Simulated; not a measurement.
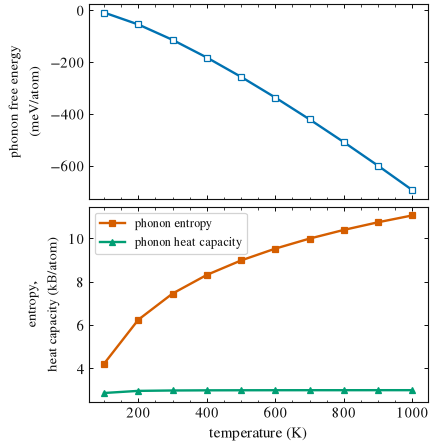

The plot gives the computed phonon free energy, phonon entropy and phonon heat capacity against temperature for CsI, space group Pm-3m (No. 221) (cell built by us, not taken from a database).

The given structure:
```xyz
2
Lattice="4.5071 0.0000 0.0000 0.0000 4.5071 0.0000 0.0000 0.0000 4.5071" Properties=species:S:1:pos:R:3 pbc="T T T"
Cs    0.0000    0.0000    0.0000
I     2.2535    2.2535    2.2535
```

Method: plane-wave density functional theory, PAW datasets, Gaussian smearing 0.05 eV: harmonic lattice thermodynamics at fixed volume from displacements in the supercell given; kB is Boltzmann's constant. Level: PBEsol, no spin polarisation.

- PAW set: soft_2
- wave cutoff: 420 eV
- k mesh of unit cell: 6×6×6
- supercell: (2, 2, 2)

What does the phonon free energy do across the range?

Answer. It falls from −9 meV/atom at temperature 100 K to −694 meV/atom at 1000 K.

What does the phonon entropy do across the range?

Answer. It rises from 4.219 kB/atom at temperature 100 K to 11.059 kB/atom at 1000 K.

What does the phonon heat capacity do across the range?

Answer. It rises from 2.868 kB/atom at temperature 100 K to 2.998 kB/atom at 1000 K.

The PBEsol phonon run behind this took 37 s on 4 threads of Intel Xeon Platinum 8259CL (Skylake/Cascade Lake), with a peak memory of 2.2 GiB. Command: `dft run input.yaml --threads 4 --pin off --max-ram 8192MiB --backend cpu --events-out ev --progress --plain --runs-dir out`. The host was shared, so the time is rough. The program was a development build.
